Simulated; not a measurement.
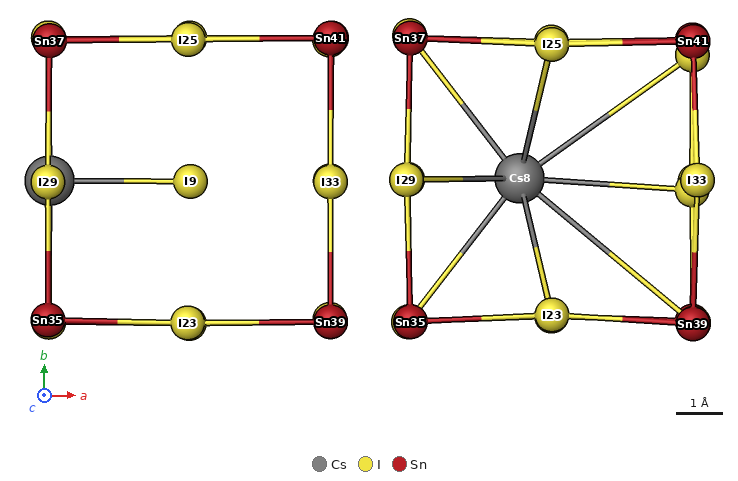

Two geometries of a defect cell of composition Cs8I25Sn8 (cell charge +1), drawn at one scale. One is the start of a relaxation, the other its converged end. Style: ball-and-stick. Shown: the atoms within 5.8 Å of the atom that moves most (axes of the cell of the calculation (origin shifted)), along the c axis.

These are results of DFT, PBEsol, PAW, plane waves, not measurements. Settings: plane-wave cutoff 420 eV; k-point mesh 1 × 1 × 1; mesh shifted by (0.25, 0.25, 0.25); no spin polarisation; atoms relaxed in a fixed cell; force threshold 0.03 eV/Å; at most 80 steps.

Q: Which one is relaxed?

A: The right one is the relaxed one. An I atom moves most: 2.90 Å along +a. By element the largest moves are I 2.90 Å, Cs 2.20 Å, Sn 0.29 Å. The cell doesn't change. Near-neighbour distances that change, for instance: Cs–I 6.826 → 4.626 Å, Cs–I 6.814 → 4.933 Å, I–I 4.322 → 2.941 Å, I–I 4.273 → 2.899 Å. New near contacts form: Cs–I (5.30 → 4.31 Å), Cs–I (5.31 → 4.34 Å), Cs–I (5.32 → 4.33 Å), Cs–I (5.32 → 4.35 Å). Among the angles between lasting bonds that change: I–Cs–I 178.2° → 103.7°, I–Cs–I 178.9° → 104.7°, I–Cs–I 90.8° → 131.5°. Over 22 geometry steps the energy falls by 4.535 eV per cell of the calculation. The largest force component goes from 1.9 to 0.011 eV/Å. Cost: 46 s on 1 × NVIDIA GB300 Max-Q with 8 threads of Arm Neoverse-V2, peak memory 2.2 GiB.

Limits of the set-up: the cell is charged, on a uniform background, and energies carry no finite-size correction.
